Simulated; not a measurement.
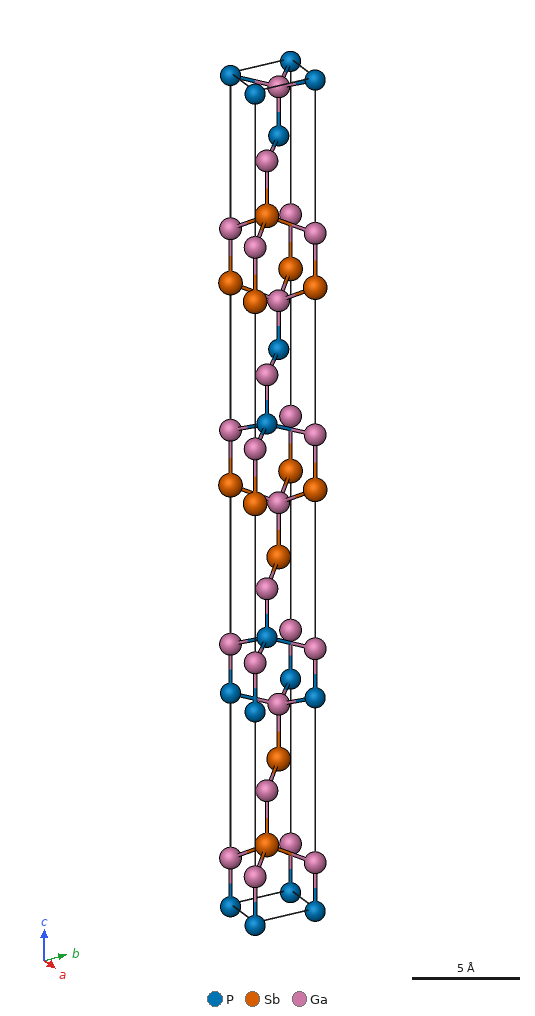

Drawn in the ball-and-stick manner and seen slightly off an axis. The wireframe shows the conventional unit cell.

Ga2SbP, space group R3m (No. 160), a = 4.10 Å, b = 4.10 Å, c = 40.20 Å, α = 90.00°, β = 90.00°, γ = 120.00°.

Method used: difference of finished runs, DFT, HSE06, plane waves, PAW. It ran with wavefunction cutoff 420 eV.

> Predict the gap.

A semiconductor at this level, with a gap of 0.17 eV.

The initial geometry was a structure type filled with these elements by a generator (whether the compound takes this form wasn't checked). Earlier steps of the study, as a rule a relaxation of our own, may have changed the cell and positions, so they can lie some per cent off the listed ones. It was the input of a calculation with the program.
